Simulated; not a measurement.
## Electronic structure of Co in real space

Input

```
crystal:
  lattice:
    - [-1.7198986904, 1.4152001341, 1.2604334132]
    - [1.4152001341, -1.7198986904, 1.2604334132]
    - [3.1884643952, 3.1884643952, -1.8184893772]
  atoms:
    - { symbol: Co, position: [0.958504072, 0.041495928, 1.0], spin: 1.685 }
    - { symbol: Co, position: [0.791495928, 0.208504072, 0.5], spin: 1.685 }
hamiltonian:
  xc: pbe
  pseudopotentials:
    kind: paw
    paw:
      Co: "pseudopotentials/Co.paw"
basis:
  ecutwfc: 420
  fft_grid_basis: typed
kpoints:
  mp_grid: { grid: [18, 18, 9], shift: [0, 0, 0] }
magnetization:
  spin_polarized: true
scf:
  occupations: { method: fermi_dirac, width: 0.05 }
  lower_state_search: "off"
output:
  stress: true
  write_density: true
  write_potential: true
  elf: true
  volumetric_format: npy
```

Launched as:

```sh
dft run input.yaml --threads 2 --pin off --max-ram 6144MiB --backend cpu --events-out ev --progress --plain --runs-dir out
```

Below, planes, directions and counts refer to the conventional cell (a = 2.56 Å, b = 2.56 Å, c = 4.14 Å, α = 89.96°, β = 90.07°, γ = 119.98°).

Space group P6₃/mmc (the run itself found C2/c); set up as Co, beta-Sn type; a generated structure, not necessarily the stable one; changed on purpose from its base cell (volume × 1.08); computed pressure about −14 GPa in this cell; spin-polarised.

Method: DFT, PBE, plane waves (420 eV) with PAW, scalar-relativistic.

The density is the valence pseudo-density of a PAW calculation; it isn't the true density close to the nuclei.

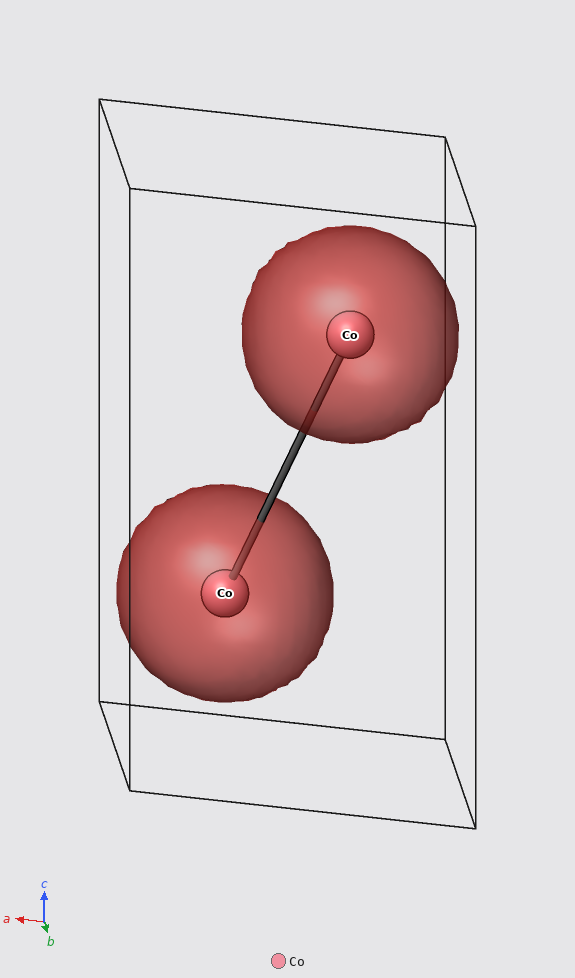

Figure 1. Isosurface of the spin density at +0.2 e/Å³ (red), seen at an oblique angle. Sticks mark near contacts.

> Where is the spin, and how is it ordered?

The largest spin moments sit on Co: +1.7 μB (×2) in one cell of 2 atoms: parallel main moments (a ferromagnetic arrangement) in this solution. The cell of the calculation (2 atoms) carries 3.3 μB of net spin moment.

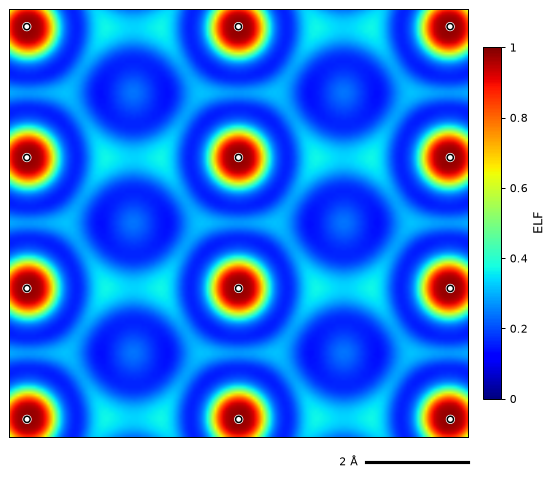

Figure 2. Electron localisation function on the (11̄0) plane of the conventional cell. Circles mark the nuclei in the plane (Co).

> What does the map show?

The section cuts through Co sites.
Atoms just off the plane (Co, 0.7 Å away) can leave unmarked features too.
Co–Co (2.56 Å): the ELF is about 0.25 at the midpoint: no localised pair shows between them.
The features right at Co lie inside the PAW spheres, where the map follows smoothed inner orbitals and isn't to be read closely.

> Does the calculation make it a metal, or give it a gap?

It is gapless in this calculation (a metal or semimetal).

The PBE equation of state behind this (2 atoms in its input) took 73 s of wall time on 2 threads of Intel Xeon Platinum 8259CL (Skylake/Cascade Lake). The host was shared, and the program was a development build.
